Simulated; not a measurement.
System: Cs₂AgBiBr₆.

Input

```
crystal:
  lattice:
    - [11.255, 0.0, 0.0]
    - [0.0, 11.255, 0.0]
    - [0.0, 0.0, 11.255]
  atoms:
    - { symbol: Cs, position: [0.25, 0.25, 0.25] }
    - { symbol: Cs, position: [0.25, 0.75, 0.75] }
    - { symbol: Cs, position: [0.75, 0.25, 0.75] }
    - { symbol: Cs, position: [0.75, 0.75, 0.25] }
    - { symbol: Cs, position: [0.75, 0.75, 0.75] }
    - { symbol: Cs, position: [0.75, 0.25, 0.25] }
    - { symbol: Cs, position: [0.25, 0.75, 0.25] }
    - { symbol: Cs, position: [0.25, 0.25, 0.75] }
    - { symbol: Ag, position: [0.0, 0.0, 0.0] }
    - { symbol: Ag, position: [0.0, 0.5, 0.5] }
    - { symbol: Ag, position: [0.5, 0.0, 0.5] }
    - { symbol: Ag, position: [0.5, 0.5, 0.0] }
    - { symbol: Bi, position: [0.5, 0.5, 0.5] }
    - { symbol: Bi, position: [0.5, 0.0, 0.0] }
    - { symbol: Bi, position: [0.0, 0.5, 0.0] }
    - { symbol: Bi, position: [0.0, 0.0, 0.5] }
    - { symbol: Br, position: [0.25, 0.0, 0.0] }
    - { symbol: Br, position: [0.25, 0.5, 0.5] }
    - { symbol: Br, position: [0.75, 0.0, 0.5] }
    - { symbol: Br, position: [0.75, 0.5, 0.0] }
    - { symbol: Br, position: [0.75, 0.0, 0.0] }
    - { symbol: Br, position: [0.75, 0.5, 0.5] }
    - { symbol: Br, position: [0.25, 0.0, 0.5] }
    - { symbol: Br, position: [0.25, 0.5, 0.0] }
    - { symbol: Br, position: [0.0, 0.25, 0.0] }
    - { symbol: Br, position: [0.0, 0.75, 0.5] }
    - { symbol: Br, position: [0.5, 0.25, 0.5] }
    - { symbol: Br, position: [0.5, 0.75, 0.0] }
    - { symbol: Br, position: [0.0, 0.75, 0.0] }
    - { symbol: Br, position: [0.0, 0.25, 0.5] }
    - { symbol: Br, position: [0.5, 0.75, 0.5] }
    - { symbol: Br, position: [0.5, 0.25, 0.0] }
    - { symbol: Br, position: [0.0, 0.0, 0.25] }
    - { symbol: Br, position: [0.0, 0.5, 0.75] }
    - { symbol: Br, position: [0.5, 0.0, 0.75] }
    - { symbol: Br, position: [0.5, 0.5, 0.25] }
    - { symbol: Br, position: [0.0, 0.0, 0.75] }
    - { symbol: Br, position: [0.0, 0.5, 0.25] }
    - { symbol: Br, position: [0.5, 0.0, 0.25] }
    - { symbol: Br, position: [0.5, 0.5, 0.75] }
scf:
  occupations: { method: fixed }
output:
  forces: true
  stress: true
  eigenvalues: true
  write_density: true
  write_potential: true
  elf: true
  volumetric_format: npy
hamiltonian:
  xc: pbesol
relax:
  f_tol: 0.005
  max_steps: 60
  cell: { stress_tol: 0.03 }
kpoints:
  mp_grid: { grid: [2, 2, 2] }
```

Run with:

```sh
dft run input.yaml --threads 8 --pin off --max-ram 40960MiB --backend cpu --events-out ev --progress --plain --runs-dir out
```

Below, planes, directions and counts refer to the conventional cell (a = 11.19 Å, b = 11.19 Å, c = 11.19 Å, α = 90.00°, β = 90.00°, γ = 90.00°).

The fields are those of the relaxed geometry.

Space group Fm-3m; a generated structure, not necessarily the stable one.

Method: DFT PBEsol, scalar-relativistic, plane waves, PAW.

**What can the converged valence pseudo-density and electron localisation function tell about the bonding?**

Ag–Br (2.75 Å): the density is about 0.28 e/Å³ at the midpoint; the ELF is about 0.20 at the midpoint.
Bi–Br (2.84 Å): the density is about 0.31 e/Å³ at the midpoint; the ELF is about 0.35 at the midpoint.
Cs–Br (3.96 Å): ρ at the midpoint is about 0.04 e/Å³; the ELF is about 0 at the midpoint: a largely ionic contact.

**Does the calculation make it a metal, or give it a gap?**

It is gapped, with a Kohn–Sham gap of 1.1 eV on the k-point mesh, an upper bound to the gap of this method.

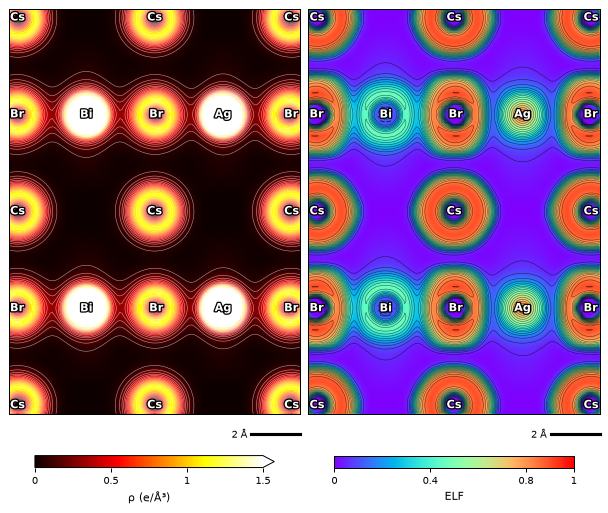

Computed valence pseudo-density and electron localisation function on the (110) plane of the conventional cell, in this order. 

Core electrons are frozen (PAW), and the valence fields are smoothed inside the atomic spheres.

The PBEsol cell relaxation behind this (40 atoms in its input) needed 66 s of wall time on 8 threads of Intel Xeon Platinum 8488C (Sapphire Rapids), with a peak memory of 6 GiB. The host was shared, so the time is rough. The program was a development build.
